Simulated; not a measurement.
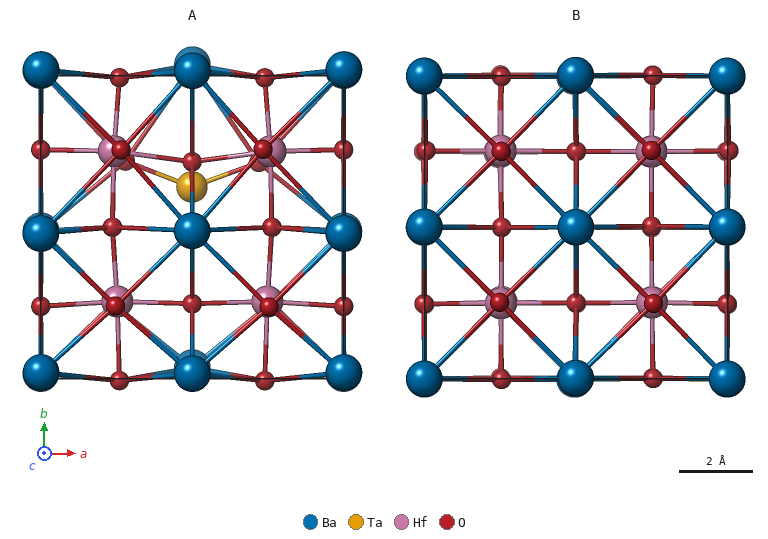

Two geometries of a defect cell of composition Ba7TaHf8O24 (cell charge +2), drawn at one scale. One is the start of a relaxation, the other its converged end. A ball-and-stick model of the cell of the calculation (origin shifted), seen along the c axis.

These are results of DFT, PBEsol, PAW, plane waves, not measurements. Set-up: plane-wave cutoff 420 eV; k-point mesh 1 × 1 × 1; mesh shifted by (0.25, 0.25, 0.25); collinear spin; atoms relaxed in a fixed cell; force threshold 0.03 eV/Å; at most 80 steps.

Question: Which of the two is the end point?

Answer: Structure A is the relaxed one. Over 11 geometry steps the energy falls by 6.549 eV per cell of the calculation. Largest force component: 1.4 eV/Å at the start, 0.028 eV/Å at the end. The atom that moves furthest is the Ta atom (1.10 Å along +b). By element the largest moves are Ta 1.10 Å, O 0.38 Å, Ba 0.33 Å, Hf 0.11 Å. The cell stays as it was. Among the contacts that change: O–Ta 2.943 → 1.953 Å, O–Ta 2.917 → 1.951 Å, O–Ta 2.903 → 3.866 Å, O–Ta 2.929 → 3.870 Å. Among the angles between lasting bonds that change: O–Ta–O 89.6° → 138.7°, Ba–O–Ta 89.8° → 121.2°, Ba–O–Ta 89.9° → 120.1°. The run took 12 s on 1 × NVIDIA GB200 with 8 threads of Arm Neoverse-V2, peak memory 1.9 GiB.

Limits of the set-up: the periodic images lie only 8.3 Å apart, so the values are limited by the cell's size; the cell is charged, on a uniform background, and energies carry no finite-size correction.
